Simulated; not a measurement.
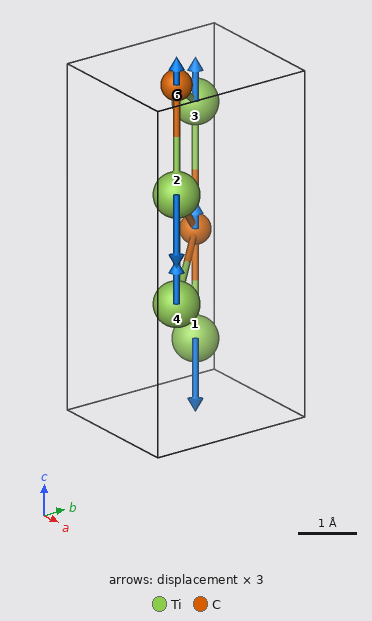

A relaxation of a crystal of Ti2C (a generated structure, set up in P6_3mc) (coarse preliminary run). The starting structure is drawn; blue arrows show the displacements (the part carried along by the change of the cell is left out), 3 times their true length.

Style: ball-and-stick. Shown: the cell of the calculation, slightly off an axis.

Method: DFT PBE, scalar-relativistic, plane waves, PAW. Settings: plane-wave cutoff 420 eV; k-point mesh 6 × 6 × 4; occupations gaussian; smearing width 0.1 eV; no spin polarisation; cell and atoms relaxed; force threshold 0.04 eV/Å; at most 70 steps.

**Which element moves most?**

Titanium: up to 0.44 Å, against 0.17 Å for carbon.

**What happened in the run?**

The largest moves relative to the cell, 0.44 Å, are those of Ti atoms. Largest moves by element: Ti 0.44 Å, C 0.17 Å. The volume changes by −9.9 %, with a = b 4.142 → 3.052 Å (−26.3 %), c 6.133 → 10.176 Å (+65.9 %). Near-neighbour distances that change, for instance: C–Ti 1.945 → 3.833 Å, C–Ti 2.253 → 3.834 Å, Ti–Ti 4.142 → 3.052 Å, Ti–Ti 1.935 → 2.509 Å. Near contacts open, among them: C–Ti (1.95 → 3.83 Å), C–Ti (2.25 → 3.83 Å). Bond angles that change, for instance: Ti–C–Ti 110.1° → 89.7°, C–Ti–C 110.1° → 89.7°, C–Ti–C 103.3° → 89.7°. The space group (tolerance 0.01 Å) goes from P6_3mc (No. 186) to P6_3/mmc (No. 194). Over 20 accepted moves (24 points after the start) the energy falls by 8.056 eV per cell of the calculation. The largest force component goes from 2.2 to 0.0014 eV/Å. Pressure: 1.49 GPa at the start and −0.08 GPa at the end. The line search rejected the trial step at point 9 of the run, counted from 0. At 3 points the geometry stayed and the basis and grid were re-selected for the new cell (energy shift of 0.853 eV per cell of the calculation at most each time). Cost: 3.4 min on 1 thread of Intel(R) Xeon(R) Platinum 8259CL CPU @ 2.50GHz (Skylake/Cascade Lake) (shared host), peak memory 0.41 GiB.
